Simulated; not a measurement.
## LaHg: single-point calculation

LaHg (slab, 8 atoms in the cell), computed with DFT PBE, scalar-relativistic, plane waves, PAW, no spin polarisation.

It belongs to a series of runs on one base structure; here: smearing: ['gaussian', 0.01]. Figures and captions count atoms from 1; the log counts them from 0 in places.

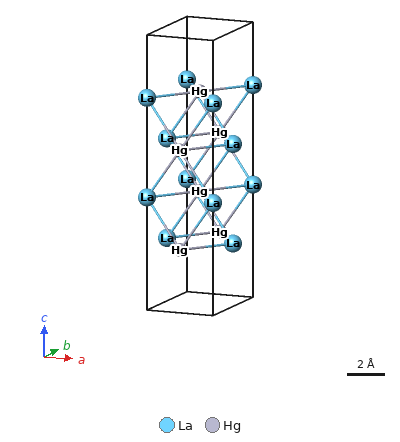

**Figure 1.** The input geometry (ball-and-stick view of the cell of the calculation, with the vacuum cut short, seen slightly off an axis).

**The input**
```yaml
crystal:
  lattice:
    - [3.9147911336, 0.0, 0.0]
    - [0.0, 5.536350715, 0.0]
    - [0.0, 0.0, 23.3045260726]
  atoms:
    - { symbol: La, position: [0.0, 0.5, 0.3218258967] }
    - { symbol: Hg, position: [0.5, 0.0, 0.3218258967] }
    - { symbol: La, position: [0.0, 0.0, 0.4406086322] }
    - { symbol: Hg, position: [0.5, 0.5, 0.4406086322] }
    - { symbol: La, position: [0.0, 0.5, 0.5593913678] }
    - { symbol: Hg, position: [0.5, 0.0, 0.5593913678] }
    - { symbol: La, position: [0.0, 0.0, 0.6781741033] }
    - { symbol: Hg, position: [0.5, 0.5, 0.6781741033] }
basis:
  ecutwfc: 420
kpoints:
  mp_grid: { grid: [9, 6, 1] }
hamiltonian:
  xc: pbe
scf:
  occupations: { method: gaussian, width: 0.01 }
  max_iter: 76
output:
  forces: true
  stress: true
  eigenvalues: true
efield:
  axis: 3
  dipole_correction: true
  ramp_width: 0.04
```

Command:
```bash
dft run input.yaml --threads 2 --pin off --max-ram 4096MiB --backend cpu --events-out ev --progress --plain --runs-dir out
```

**The program's output**
```
Engine: dft, x86_64-unknown-linux-gnu
Pseudopotentials: kind: paw
Pseudopotential: La, paw, valence charge 11, recommended cutoff 420 eV (normal), La.paw
Pseudopotential: Hg, paw, valence charge 20, recommended cutoff 420 eV (normal), Hg.paw
Functional definition: PBE
  parameter kappa = 0.804
  parameter beta = 0.06672455060314922
  exchange = pbe_x(kappa = kappa, mu = beta*pi^2/3)
  correlation = pbe_c(beta = beta)
Crystal: 8 atoms, lattice volume = 505.094 Å³
Basis set: ecut = 420 eV, 9915 PW (Γ), exchange–correlation on 54×80×320 points (8 copies of the dense FFT grid, shifted against one another)
Bands: 75, of which v1, the nominal top of the filled ones, is band 62 counted from 1 (61 counted from 0)
Symmetry: 4 space group operations
k-points: 20 of 54
Non-local potential: La, projectors of the file, l = 0: 3, l = 1: 2, l = 2: 2, l = 3: 3
Non-local potential: Hg, projectors of the file, l = 0: 3, l = 1: 2, l = 2: 2, l = 3: 1
PAW form: soft (Blöchl's): semilocal exchange-correlation on the pseudo side does not see the compensation charge
PAW one-centre angular grid: La, 590 points (default); XC on 64 Gauss nodes
PAW one-centre angular grid: Hg, 590 points (default); XC on 64 Gauss nodes
Initial density: superposition of atomic densities (neutral atoms: chi_scale 0, normalization atom), corrected by the library's trained network
Initial wavefunctions: pseudopotential atomic-orbital guess
Functional: x = pbe(κ = 0.804, μ = 0.2195149727645171), c = pbe(β = 0.06672455060314922)
SCF iter   1: F=—  HF=-80256.355538 eV  |F-HF|=—  |Δ(HF+E_count)|=         —  Δρ=2.00e-3  dr2=5.79e-2  ethr=1.77e-3  p=0.000 e·Å  D=1.45e-13 V/Å  ΔV_dip=-0.00 eV  dr2_dipole=2.28e-5  V_vac-E_F(+/−)=3.06/3.06 eV  ⟨swp⟩=13.2  Hψ=8420  notcnv=0  defer=4
efield: sawtooth ramp at fractional position 0.9800 (placed from the atoms, in the widest stretch of the axis that holds none; the zero of the levels goes with the place), width 0.0400; the density the first Hamiltonian is built on has a dipole p = 0.000 e·Å; the dipole correction subtracts the counter field D = 1.45e-13 V/Å, which shifts the + side's vacuum level by -0.00 eV against the − side's; the planar-averaged density in the ramp window peaks in size at 3.2e-5 e/Å³
preconditioner: auto → LDOS  [metal: Δε(μ)=0.001 eV  Ē_g=9.601 eV  σ=0.010 eV  W_gap=0.08  n_scr=92 (ndim 8)  ℏωp=15.1 eV  f_vac=0.472  D(μ)=32.77/eV (n_scr^D=334)  β→1.0]
SCF iter   2: F=—  HF=-80256.358132 eV  |F-HF|=—  |Δ(HF+E_count)|=   2.59e-3  Δρ=1.10e-3  dr2=1.49e-2  ethr=4.67e-5  p=0.000 e·Å  D=1.67e-5 V/Å  ΔV_dip=-0.00 eV  dr2_dipole=6.09e-6  V_vac-E_F(+/−)=3.08/3.08 eV  ⟨swp⟩=4.2  Hψ=3059  notcnv=0  defer=150
SCF iter   3: F=—  HF=-80256.357023 eV  |F-HF|=—  |Δ(HF+E_count)|=   1.11e-3  Δρ=9.32e-4  dr2=1.24e-2  ethr=1.20e-5  p=-0.000 e·Å  D=-4.22e-6 V/Å  ΔV_dip=0.00 eV  dr2_dipole=1.63e-7  V_vac-E_F(+/−)=3.11/3.11 eV  ⟨swp⟩=5.0  Hψ=2775  notcnv=0  defer=150
SCF iter   4: F=—  HF=-80256.356021 eV  |F-HF|=—  |Δ(HF+E_count)|=   1.00e-3  Δρ=3.66e-4  dr2=2.02e-3  ethr=1.00e-5  p=0.000 e·Å  D=2.10e-6 V/Å  ΔV_dip=-0.00 eV  dr2_dipole=9.95e-13  V_vac-E_F(+/−)=3.13/3.13 eV  ⟨swp⟩=4.0  Hψ=2470  notcnv=0  defer=150
SCF iter   5: F=—  HF=-80256.356021 eV  |F-HF|=—  |Δ(HF+E_count)|=   2.94e-8  Δρ=2.11e-4  dr2=3.20e-4  ethr=1.63e-6  p=-0.000 e·Å  D=-2.83e-7 V/Å  ΔV_dip=0.00 eV  dr2_dipole=5.97e-11  V_vac-E_F(+/−)=3.14/3.14 eV  ⟨swp⟩=3.9  Hψ=2455  notcnv=0  defer=150
SCF iter   6: F=—  HF=-80256.356038 eV  |F-HF|=—  |Δ(HF+E_count)|=   1.74e-5  Δρ=8.89e-5  dr2=9.06e-5  ethr=2.58e-7  p=-0.000 e·Å  D=-1.14e-7 V/Å  ΔV_dip=0.00 eV  dr2_dipole=2.31e-9  V_vac-E_F(+/−)=3.14/3.14 eV  ⟨swp⟩=2.4  Hψ=2454  notcnv=0  defer=150
SCF iter   7: F=—  HF=-80256.355697 eV  |F-HF|=—  |Δ(HF+E_count)|=   3.41e-4  Δρ=4.32e-5  dr2=2.79e-5  ethr=7.30e-8  p=-0.000 e·Å  D=-3.89e-7 V/Å  ΔV_dip=0.00 eV  dr2_dipole=6.47e-9  V_vac-E_F(+/−)=3.14/3.14 eV  ⟨swp⟩=2.0  Hψ=2333  notcnv=0  defer=150
SCF iter   8: F=—  HF=-80256.355698 eV  |F-HF|=—  |Δ(HF+E_count)|=   1.04e-6  Δρ=2.69e-5  dr2=1.73e-5  ethr=2.25e-8  p=-0.000 e·Å  D=-2.81e-7 V/Å  ΔV_dip=0.00 eV  dr2_dipole=5.64e-9  V_vac-E_F(+/−)=3.14/3.14 eV  ⟨swp⟩=2.5  Hψ=2114  notcnv=0  defer=150
SCF iter   9: F=—  HF=-80256.355698 eV  |F-HF|=—  |Δ(HF+E_count)|=   1.41e-8  Δρ=1.79e-5  dr2=8.15e-6  ethr=1.40e-8  p=-0.000 e·Å  D=-9.80e-8 V/Å  ΔV_dip=0.00 eV  dr2_dipole=1.09e-9  V_vac-E_F(+/−)=3.14/3.14 eV  ⟨swp⟩=1.8  Hψ=1380  notcnv=0  defer=150
SCF iter  10: F=—  HF=-80256.355698 eV  |F-HF|=—  |Δ(HF+E_count)|=   2.00e-7  Δρ=9.23e-6  dr2=2.16e-6  ethr=6.58e-9  p=-0.000 e·Å  D=-7.56e-8 V/Å  ΔV_dip=0.00 eV  dr2_dipole=7.76e-10  V_vac-E_F(+/−)=3.14/3.14 eV  ⟨swp⟩=1.9  Hψ=1487  notcnv=0  defer=150
SCF iter  11: F=—  HF=-80256.355698 eV  |F-HF|=—  |Δ(HF+E_count)|=   3.57e-8  Δρ=3.55e-6  dr2=1.65e-7  ethr=1.74e-9  p=-0.000 e·Å  D=-1.49e-8 V/Å  ΔV_dip=0.00 eV  dr2_dipole=3.68e-11  V_vac-E_F(+/−)=3.14/3.14 eV  ⟨swp⟩=1.9  Hψ=1671  notcnv=0  defer=150
SCF iter  12: F=-80256.355698 eV  HF=-80256.355698 eV  |F-HF|=1.24e-8  |Δ(HF+E_count)|=   1.00e-8  Δρ=1.45e-6  dr2=3.08e-8  ethr=8.06e-11  p=0.000 e·Å  D=3.72e-10 V/Å  ΔV_dip=-0.00 eV  dr2_dipole=6.50e-11  V_vac-E_F(+/−)=3.14/3.14 eV  ⟨swp⟩=18.9  Hψ=9113  notcnv=0
SCF 1 converged in 12 iterations: F = -80256.355698 eV  dr2 = 3.08e-8
  greatest PAW one-centre occupation: 1.000 electrons in one spin orbital (limit 2), on the Hg atom at site 5 (counted from 0), in its partial waves of l = 0
```

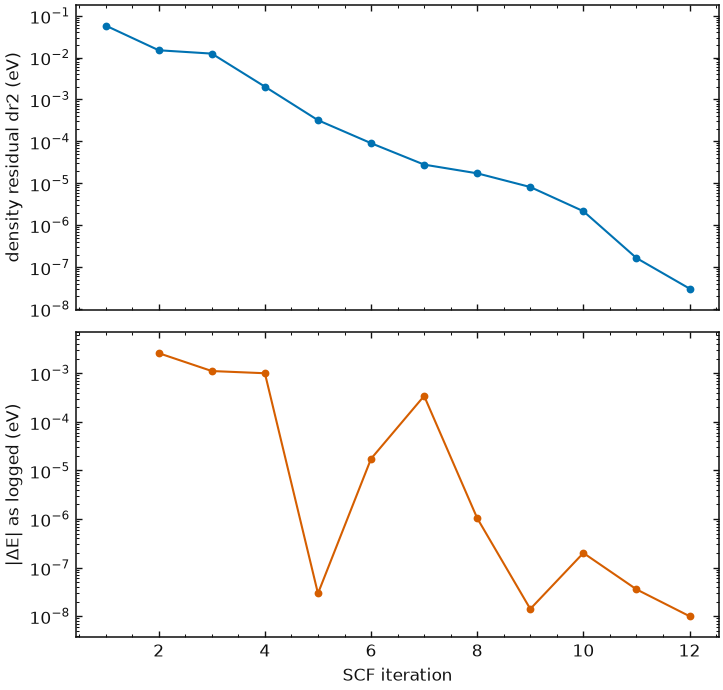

**Figure 2.** Convergence of the self-consistent field: density residual dr2 and size of the energy change against the SCF iteration. The residual falls at every step.

```
SCF converged after 12 iterations
Free energy (F): -80256.355698 eV
Harris-Foulkes:  -80256.355698 eV  (|F-HF|=1.24e-8)
Internal energy: -80256.354315 eV  (E = F + TS)
E sigma→0 (E₀):  -80256.355006 eV
Entropy (-TS):   -0.001383 eV (-0.173 meV/atom)
Fermi energy:    4.615776 eV
Dipole field:    D = -0.000007 V/Å  (p = -0.000019 e·Å, saw-weighted, corrected)
Work function:   Φ+ = 3.1414 eV   Φ− = 3.1413 eV
Levels:          The Fermi level and band energies are counted from a zero that moves with the ramp; work functions are not
--- Per-component energies (eV) ---
  E_band       = -2884.449406
  E_kinetic    = 3177.017655
  E_local      = -85086.279636  (includes V_loc(G=0)·N_el)
  E_nonlocal   = 663.323138
  E_hartree    = 41007.921635
  E_xc         = -1437.599823
  E_vxc        = -1637.335366  (∫ρ·V_xc dr)
  E_paw        = -61440.031570  (= ΣΔE_a)
  E_vpaw       = -2017.030616  (= ΣTr[D̂ρ^β])
  E_aug_tail   = 0.003722  (compensation charges beyond the density's cutoff)
  E_efield     = 0.000000  (sawtooth field / dipole correction)
  E_vefield    = 0.000000  (∫n·V_field dr)
  E_ewald      = 22859.290563
  E_smearing   = -0.001383  (= −TS)
  E_closure    = -0.000000  (closes the sum)
  Σ components = -80256.355698   (vs F -80256.355698, Δ=0.00e0)
--- Forces (eV/Å), atoms counted from 1 ---
  atom   1  La     0.00000000     0.00000000     0.15717862
  atom   2  Hg     0.00000000     0.00000000     0.07867710
  atom   3  La     0.00000000     0.00000000     0.04857099
  atom   4  Hg     0.00000000    -0.00000000    -0.09901861
  atom   5  La     0.00000000    -0.00000000    -0.04856850
  atom   6  Hg     0.00000000     0.00000000     0.09902013
  atom   7  La     0.00000000    -0.00000000    -0.15717933
  atom   8  Hg     0.00000000    -0.00000000    -0.07867819
  max |Σ_I F_I| component: 2.20e-6 eV/Å
--- Stress (GPa, compression-positive) ---
       -0.809197      -0.000000       0.000000
       -0.000000      -0.926947      -0.000000
        0.000000      -0.000000      -0.576987
  P = ⅓ Tr σ = -0.7710 GPa (-7.710 kbar)
--- Band table (eV; the first three rows and the last of 20) ---
  k-point 0: bands = ["-110.6052", "-110.6052", "-110.5964", "-110.5964", "-59.0394", "-59.0394", "-59.0205", "-59.0201", "-59.0197", "-59.0197", "-59.0095", "-59.0094", "-59.0080", "-59.0076", "-59.0072", "-59.0071", "-28.9767", "-28.9766", "-28.5976", "-28.5584", "-12.7708", "-12.7673", "-12.6938", "-12.6771", "-12.4222", "-12.3645", "-12.3332", "-12.3331", "-12.1970", "-12.1520", "-12.0454", "-11.9939", "-2.7357", "-2.7112", "-2.6937", "-2.6597", "-2.6420", "-2.6209", "-2.5811", "-2.5743", "-2.5390", "-2.5377", "-2.5103", "-2.4801", "-2.4792", "-2.4252", "-2.4157", "-2.3975", "-2.3438", "-2.3250", "-2.3215", "-2.1591", "-1.9054", "-1.1518", "-0.3597", "-0.0590", "3.8154", "4.0586", "4.4313", "4.4913", "4.6053", "4.7652", "4.8113", "4.8499", "5.2201", "5.2367", "5.3527", "5.3983", "5.4525", "5.5804", "5.6022", "5.6515", "5.6579", "5.6631", "5.6726"]
  k-point 1: bands = ["-110.6052", "-110.6052", "-110.5964", "-110.5964", "-59.0394", "-59.0394", "-59.0205", "-59.0201", "-59.0197", "-59.0197", "-59.0095", "-59.0094", "-59.0079", "-59.0076", "-59.0072", "-59.0072", "-28.9763", "-28.9762", "-28.5950", "-28.5610", "-12.7827", "-12.7683", "-12.7099", "-12.6985", "-12.4112", "-12.3864", "-12.3343", "-12.3341", "-12.1756", "-12.1541", "-12.0442", "-11.9996", "-2.7203", "-2.6951", "-2.6585", "-2.6362", "-2.6230", "-2.6201", "-2.5460", "-2.5410", "-2.5141", "-2.5060", "-2.4978", "-2.4611", "-2.4506", "-2.4113", "-2.4040", "-2.3963", "-2.3488", "-2.3331", "-2.3241", "-2.1945", "-1.7214", "-0.9852", "-0.2255", "-0.0171", "3.3525", "3.6012", "4.0385", "4.4318", "4.5531", "4.6378", "4.9359", "4.9566", "5.1331", "5.1436", "5.4329", "5.4857", "5.4967", "5.5502", "5.6248", "5.6578", "5.6589", "5.6715", "5.6847"]
  k-point 2: bands = ["-110.6052", "-110.6052", "-110.5964", "-110.5964", "-59.0394", "-59.0394", "-59.0204", "-59.0202", "-59.0197", "-59.0197", "-59.0095", "-59.0094", "-59.0078", "-59.0076", "-59.0073", "-59.0073", "-28.9753", "-28.9753", "-28.5879", "-28.5682", "-12.8033", "-12.7769", "-12.7512", "-12.7227", "-12.4090", "-12.4072", "-12.3364", "-12.3363", "-12.1505", "-12.1497", "-12.0393", "-12.0135", "-2.6843", "-2.6649", "-2.6264", "-2.6233", "-2.5648", "-2.5337", "-2.4791", "-2.4729", "-2.4671", "-2.4481", "-2.4425", "-2.4319", "-2.4168", "-2.4102", "-2.3976", "-2.3908", "-2.3521", "-2.3518", "-2.3305", "-2.2867", "-1.1887", "-0.5137", "-0.0500", "0.0753", "2.5707", "2.9372", "3.3312", "3.9982", "4.4992", "4.5383", "4.7054", "4.7952", "5.2444", "5.2683", "5.2842", "5.5312", "5.5547", "5.5802", "5.6312", "5.6462", "5.6462", "5.6726", "5.6732"]
  k-point 19: bands = ["-110.6052", "-110.6052", "-110.5963", "-110.5963", "-59.0393", "-59.0393", "-59.0206", "-59.0206", "-59.0202", "-59.0202", "-59.0104", "-59.0104", "-59.0076", "-59.0076", "-59.0072", "-59.0072", "-28.9390", "-28.9390", "-28.5409", "-28.5409", "-12.8153", "-12.8153", "-12.7248", "-12.7248", "-12.6580", "-12.6580", "-12.5269", "-12.5268", "-12.3369", "-12.3369", "-12.0812", "-12.0812", "-2.6919", "-2.6919", "-2.6538", "-2.6538", "-2.6140", "-2.6140", "-2.5446", "-2.5446", "-2.5419", "-2.5419", "-2.5358", "-2.5358", "-2.4574", "-2.4574", "-2.4426", "-2.4426", "-2.2059", "-2.2059", "-2.1325", "-2.1325", "0.0312", "0.0312", "0.2355", "0.2355", "3.7901", "3.7901", "4.1653", "4.1653", "4.6030", "4.6030", "4.9563", "4.9564", "5.2618", "5.2618", "5.4676", "5.4676", "5.5504", "5.5504", "5.5901", "5.5901", "5.6520", "5.6520", "5.7514"]
```

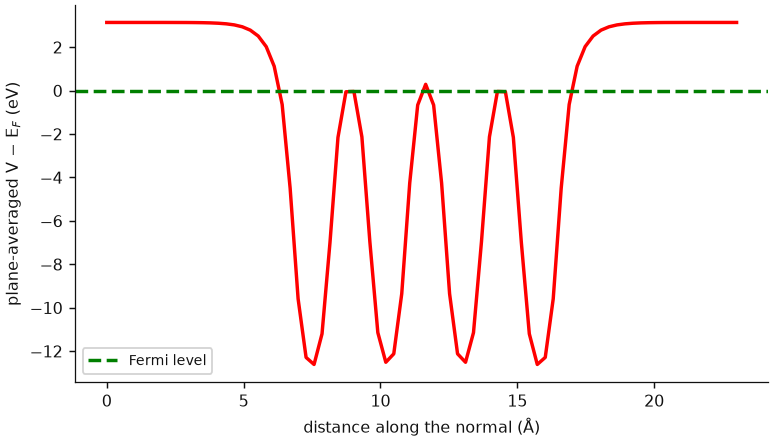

**Figure 3.** Plane average of the electrostatic potential energy of an electron across the cell, from the Fermi level. The vacuum level lies 3.14 eV above the Fermi level.

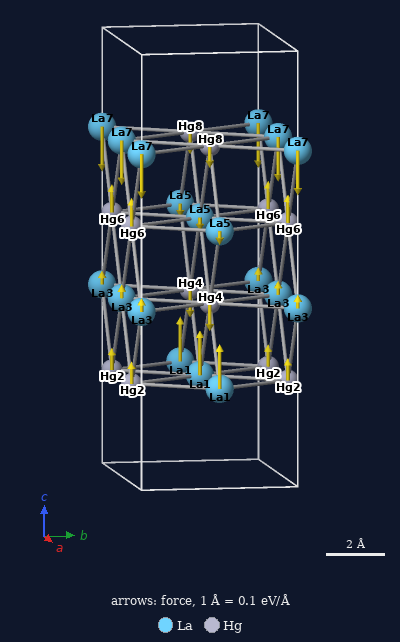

**Figure 4.** Forces on the atoms as yellow arrows (ball-and-stick view of the 2 × 1 repeat of the cell, with the vacuum cut short, seen slightly off an axis; atoms are numbered from 1 in the order of the input). The largest act on La1, La7 (0.16 eV/Å); Hg4, Hg6 (0.10 eV/Å); Hg2, Hg8 (0.08 eV/Å); La3, La5 (0.05 eV/Å). The geometry is not a stationary point of this energy.

**Key numbers**

```json
{"quantity": "outcome", "value": "converged"}
{"quantity": "electrons treated", "value": "124"}
{"quantity": "free energy", "value": "−80256.3557 eV"}
{"quantity": "work function, top face", "value": "3.14 eV"}
{"quantity": "work function, bottom face", "value": "3.14 eV"}
{"quantity": "Fermi energy", "value": "4.616 eV"}
{"quantity": "gap on the k-point mesh", "value": "none (metallic)"}
{"quantity": "work function (upper face)", "value": "3.14 eV"}
{"quantity": "largest force (length of the vector)", "value": "0.157 eV/Å"}
{"quantity": "hardware", "value": "2 threads of Intel Xeon @ 2.90GHz (Ice Lake), 192 GiB of memory available, shared host"}
{"quantity": "wall time", "value": "51 s (CPU time 98 s)"}
{"quantity": "peak memory", "value": "1.1 GiB"}
```

Spin–orbit coupling is left out, which matters for Hg.
